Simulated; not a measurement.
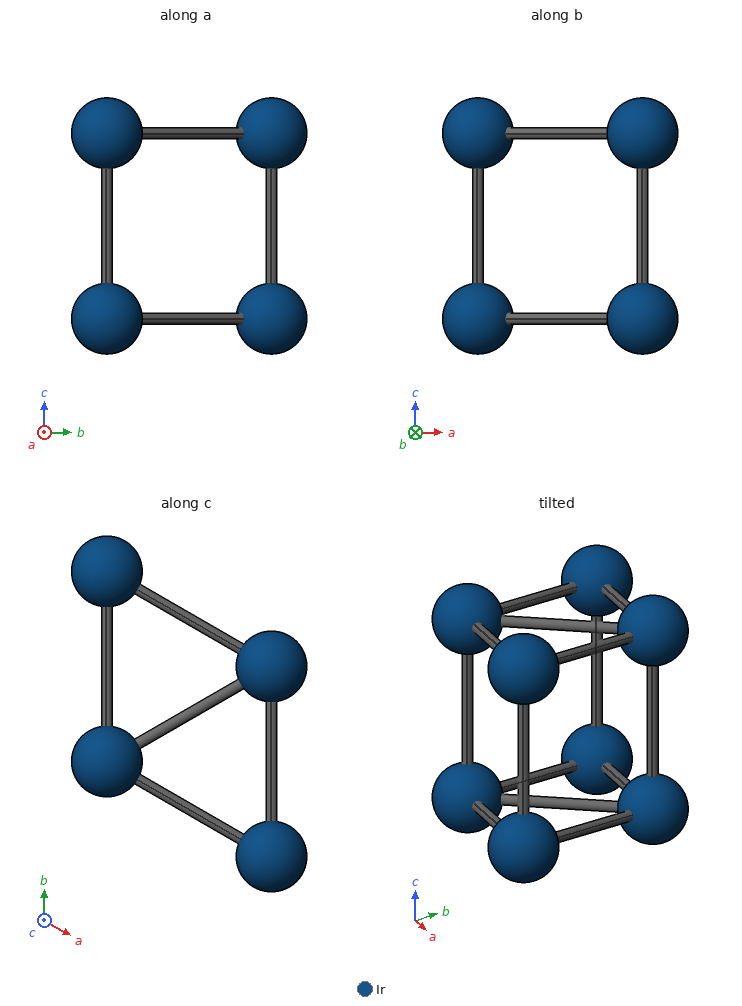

Crystal structure, ball-and-stick style, seen along the a axis, along the b axis, along the c axis and slightly off an axis. The parallelepiped is the conventional unit cell.

Lattice parameters: a = 2.629 Å, b = 2.629 Å, c = 2.566 Å, α = 90.00°, β = 90.00°, γ = 120.00°.

Question: Transcribe the picture into a table of Wyckoff sites.

Answer: Space group P6/mmm (No. 191).
| atom | site | x | y | z |
| --- | --- | --- | --- | --- |
| Ir | 1a | 0.0000 | 0.0000 | 0.0000 |

It goes back to a textbook structure type filled with this element (whether it is the usual form wasn't checked). The final geometry of a relaxation with the program, DFT PBEsol, scalar-relativistic, plane waves, PAW is shown.

The PBEsol cell relaxation behind this took 24 s of wall time on one thread (processor not recorded). The program was a development build.
